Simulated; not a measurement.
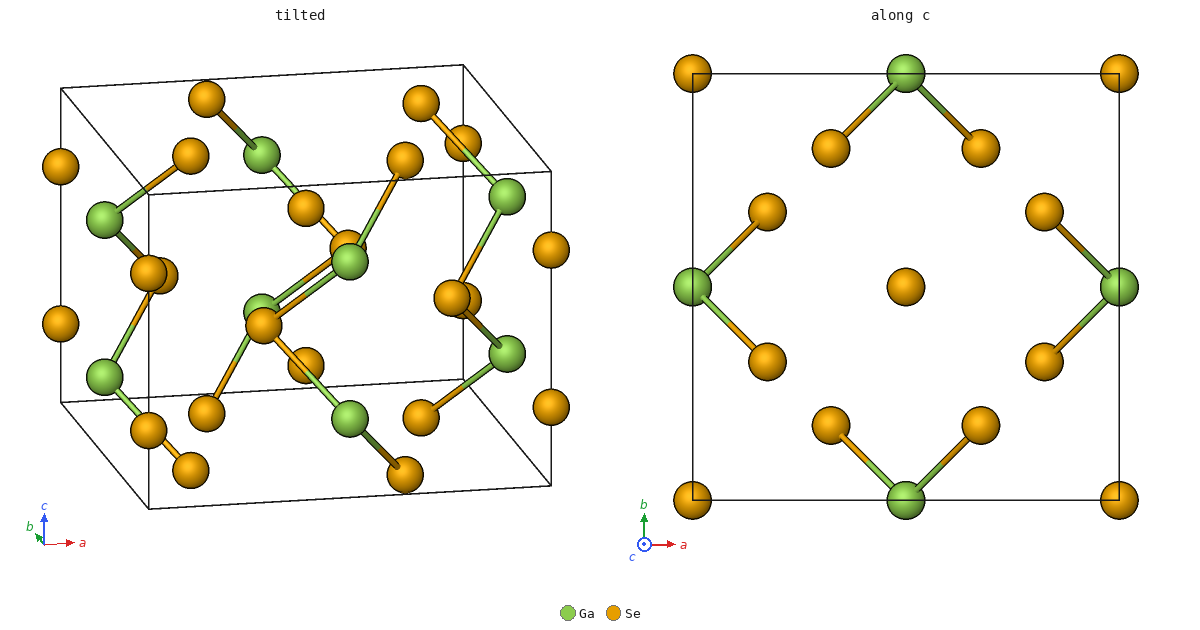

The crystal in a ball-and-stick representation, seen slightly off an axis and along the c axis. One conventional unit cell is framed, with atoms on its boundary repeated. Cell: a = 7.74 Å, b = 7.74 Å, c = 6.13 Å, α = 90.00°, β = 90.00°, γ = 90.00°.

Its origin is a structure type filled with these elements by a generator (whether the compound takes this form wasn't checked). Earlier steps of the study, as a rule a relaxation of our own, may have changed the cell and positions, so they can lie some per cent off the listed ones. It was the input of a calculation with the program.

Q: What can be read from this drawing?

A: It has the composition GaSe$_{3}$. The lattice is body-centred tetragonal and the space group I4/mcm (No. 140). The cell comprises 4 formula units: 4 Ga, 12 Se. Each Ga is bonded to four Se in a distorted tetrahedral arrangement at about 2.5 Å. Se takes two kinds of site: 4a with no bonds drawn; 8h with two Ga in a bent arrangement at about 2.5 Å. The bonds build GaSe2 chains along [001]; some Se atoms get no bond from the drawing's distance rule.

Calculation details: unnamed code, DFT PBE, scalar-relativistic, plane waves, PAW; an energy cutoff of 420 eV, k-points about 0.16 Å⁻¹ apart, Gaussian smearing of 0.1 eV, no spin polarisation.

Q: Metal or not?

A: No gap: in this calculation bands cross the Fermi level.

Q: List the Bader charges.

A: Ga +0.92 e; Se -0.44 to -0.04 e.

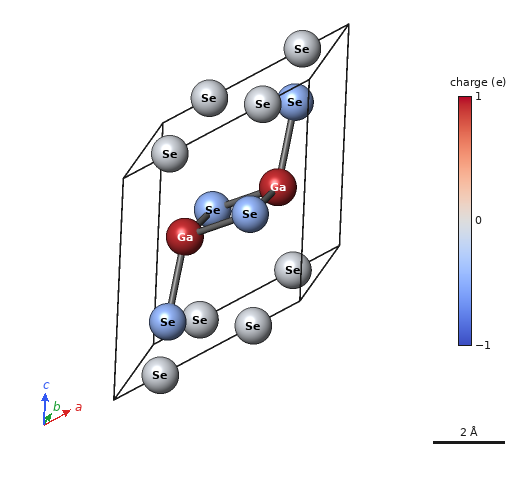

The atoms coloured by those charges. The run's cell of 8 atoms is drawn in a reduced setting, so axes and origin can differ from the first picture.

Q: Are forces and stress small enough to call this relaxed?

A: Yes. All forces vanish to within 0.01 eV/Å. The pressure is 0.0 GPa, close to zero.

Cost: the PBE single point behind this (8 atoms in its input) took 6.7 min (wall time) on one thread of Intel Xeon at 2.5 GHz (Skylake/Cascade Lake), with a peak memory of 1.3 GiB. Launch command: `dft run input.yaml --threads 1 --pin off --max-ram 2560MiB --backend cpu --events-out ev --progress --plain --runs-dir out`. The host was shared, and the program was a development build.
